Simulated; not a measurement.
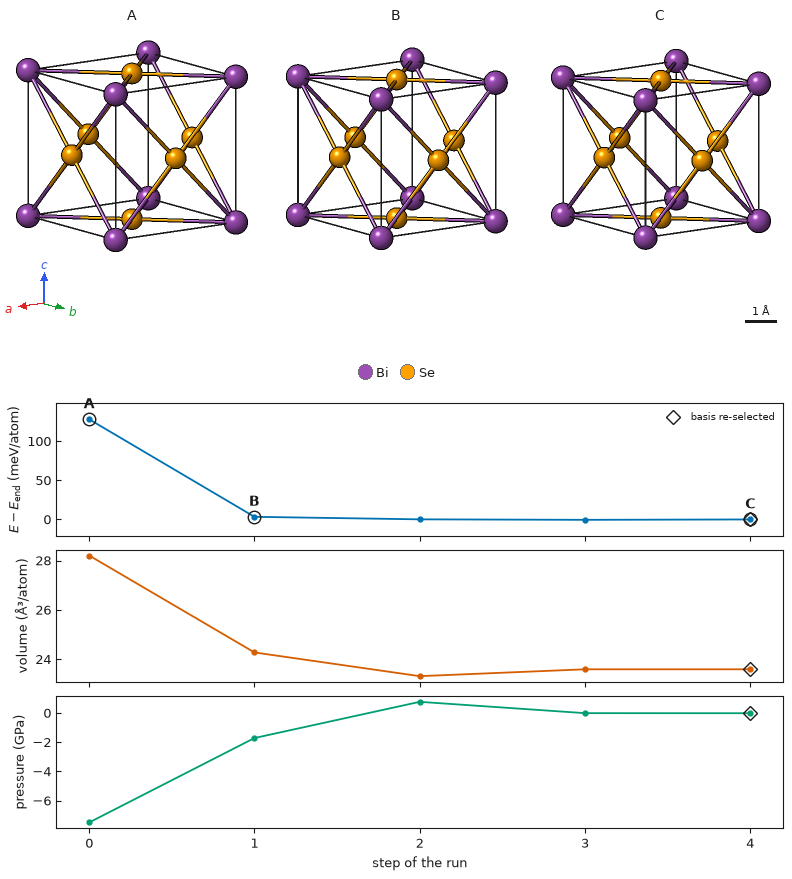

Frames of a relaxation of solid BiSe3 (a generated structure, set up in Pm-3m) (coarse preliminary run), marked on the history of the run. Style: ball-and-stick. Shown: the cell of the calculation, from a free direction.

Theory: DFT PBE, scalar-relativistic, plane waves, PAW.

Input
```yaml
crystal:
  lattice:
    - [4.83187464, 0.0, 0.0]
    - [0.0, 4.83187464, 0.0]
    - [0.0, 0.0, 4.83187464]
  atoms:
    - { symbol: Bi, position: [0.0, 0.0, 0.0] }
    - { symbol: Se, position: [0.0, 0.5, 0.5] }
    - { symbol: Se, position: [0.5, 0.0, 0.5] }
    - { symbol: Se, position: [0.5, 0.5, 0.0] }
basis:
  ecutwfc: 420
kpoints:
  mp_grid: { grid: [4, 4, 4] }
hamiltonian:
  xc: pbe
scf:
  occupations: { method: gaussian, width: 0.1 }
  lower_state_search: "off"
output:
  forces: true
  stress: true
  eigenvalues: true
relax:
  adjacent_minimum: "off"
  f_tol: 0.04
  max_steps: 70
  cell: { stress_tol: 0.4 }
```

Run as
```bash
dft run input.yaml --threads 1 --pin off --max-ram 2560MiB --backend cpu --events-out ev --progress --plain --runs-dir out
```

Describe the path.

Answer. Over 3 accepted moves (4 points after the start) the energy falls by 128 meV per atom. All forces vanish by symmetry, so only the cell relaxes. Pressure: −7.49 GPa at the start and −0.02 GPa at the end. The SCF was repeated once at an unchanged geometry on a basis and grid sized afresh for the cell, which shifted the energy by 0.5 meV per atom at most. No atom moves by more than 0.005 Å relative to the cell. The drawn cell changes as follows: a = b = c 4.832 → 4.553 Å (−5.8 %); the volume changes by −16.3 %. Some distances before and after: Bi1–Se2 3.417 → 3.219 Å. The space group stays Pm-3m (No. 221). The run took 26 s on 1 thread of Arm Neoverse N1 (shared host), peak memory 0.37 GiB. Energy changes below include the shifts from bases selected anew. From step 0 to 1: volume −13.9 %, energy −125 meV per atom. From step 1 to 4: volume −2.8 %, energy −3.4 meV per atom.

```json
{"step": "0", "E − E(0), meV/atom": "0.00", "pressure, GPa": "-7.49", "volume, Å³/atom": "28.202", "note": ""}
{"step": "1", "E − E(0), meV/atom": "-124.65", "pressure, GPa": "-1.71", "volume, Å³/atom": "24.276", "note": ""}
{"step": "2", "E − E(0), meV/atom": "-127.89", "pressure, GPa": "0.76", "volume, Å³/atom": "23.315", "note": ""}
{"step": "3", "E − E(0), meV/atom": "-128.51", "pressure, GPa": "-0.01", "volume, Å³/atom": "23.593", "note": ""}
{"step": "4", "E − E(0), meV/atom": "-128.02", "pressure, GPa": "-0.02", "volume, Å³/atom": "23.593", "note": "same geometry, new basis"}
```
